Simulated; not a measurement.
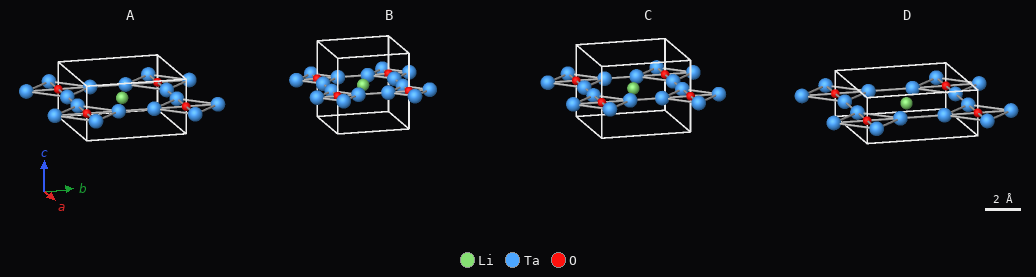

4 geometries from one relaxation of solid LiTa4O (a generated structure, set up in P4/mmm) (coarse preliminary run), in shuffled order. The picture is a ball-and-stick view of the cell of the calculation, seen slightly off an axis.

Level of theory: DFT PBE, scalar-relativistic, plane waves, PAW. (plane-wave cutoff 420 eV; k-point mesh 4 × 4 × 4; occupations gaussian; smearing width 0.1 eV; no spin polarisation; cell and atoms relaxed; force threshold 0.04 eV/Å; at most 70 steps)

**Put them in the order of the run, from the start to the converged end.**

B, C, A, D. They are steps 0, 5, 10, 23, at +24674 meV per atom, +3276 meV per atom, +1144 meV per atom relative to the last. Over 20 accepted moves (23 points after the start) the energy falls by 24674 meV per atom. The largest force component goes from 120 to 0.0052 eV/Å. The pressure goes from 610.46 to 0.26 GPa. The line search rejected the trial step at point 13 of the run, counted from 0. The SCF was repeated twice at an unchanged geometry on a basis and grid sized afresh for the cell, which shifted the energy by 465 meV per atom at most. The largest moves relative to the cell, 0.068 Å, are those of Ta atoms. Li and O stay in place. The drawn cell changes as follows: a = b 4.351 → 6.756 Å (+55.3 %), c 4.573 → 2.774 Å (−39.3 %); the volume changes by +46.2 %. Some distances before and after: Ta–Ta 3.336 → 5.144 Å, Ta–Ta 4.573 → 2.774 Å, Ta–Ta 2.526 → 4.059 Å, Li–Ta 2.359 → 3.637 Å. The space group stays P4/mmm (No. 123).

Time and hardware: the PBE cell relaxation behind this (6 atoms in its input) needed 1.8 min of wall time on one thread of Arm Neoverse V2, with a peak memory of 0.41 GiB. Command: `dft run input.yaml --threads 1 --pin off --max-ram 2560MiB --backend cpu --events-out ev --progress --plain --runs-dir out`. The host was shared, so the time is rough. The program was a development build.
